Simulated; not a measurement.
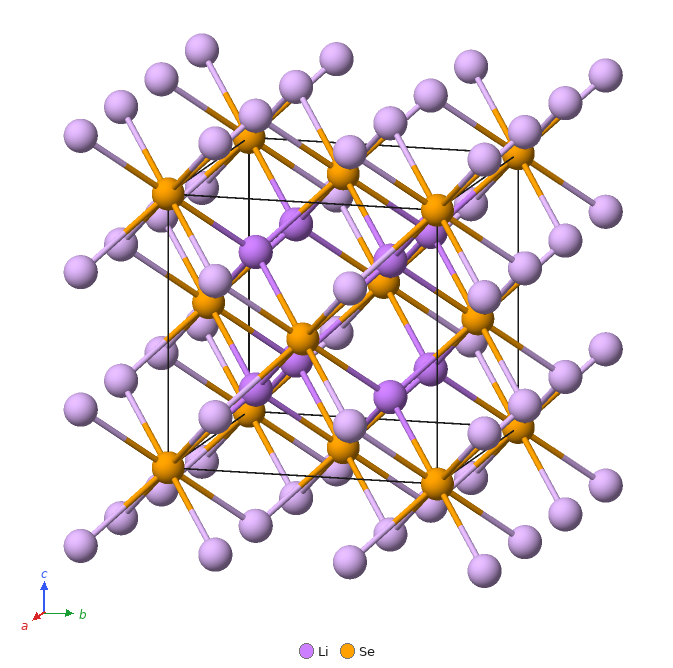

The image is a ball-and-stick drawing of a crystal, viewed slightly off an axis. The drawn cell (a repeat of the simulation cell) is outlined; an atom on or near a face, edge or corner is repeated at each equivalent position. Every bond is drawn to its end, so some atoms lie outside the box, in fainter colours.

Li$_{2}$Se, a = 5.987 Å, b = 5.987 Å, c = 5.987 Å, α = 90.00°, β = 90.00°, γ = 90.74°. Strictly the space group is Immm (No. 71, within 0.01 Å). It is a distorted form of a face-centred cubic structure, space group Fm-3m (No. 225) within 0.25 Å: antifluorite. Origin of the cell: a structure type filled with these elements by a generator (whether the compound takes this form wasn't checked). The cell was then strained or its atoms displaced on purpose. An electronic-structure calculation with the program was run on it.

This one geometry was computed with an electronic-structure code (DFT, plane waves, PAW) at three levels of theory: HSE06, r2SCAN and PBE. It was relaxed with r2SCAN and then strained.

### How does the band gap change with the level of theory?

PBE: a gap of 2.95 eV, indirect; r2SCAN: a gap of 3.45 eV, indirect; HSE06: a gap of 3.79 eV, indirect.

### Collect the results in a table.

| level | cutoff (eV) | k-mesh of the run's cell | gap (eV) | pressure (GPa) |
| --- | --- | --- | --- | --- |
| HSE06 | 420 | 6×6×6 | 3.79 | -0.3 |
| r2SCAN | 500 | 8×8×8 | 3.45 | 0.0 |
| PBE | 420 | 8×8×8 | 2.95 | 0.3 |

Gaps are taken on the k-mesh, the band path or extra points of each run.

Wall-clock times with 3 atoms in the input: PBE single point, 3.5 s; r2SCAN single point, 7.3 s; HSE06 single point, 2.4 min. They ran on 4 threads (processor not recorded). Launch command: `dft run input.yaml --threads 4 --pin off --max-ram 3686MiB --backend cpu --events-out ev --progress --plain --runs-dir out`. This isn't a like-for-like benchmark. The program was a development build.
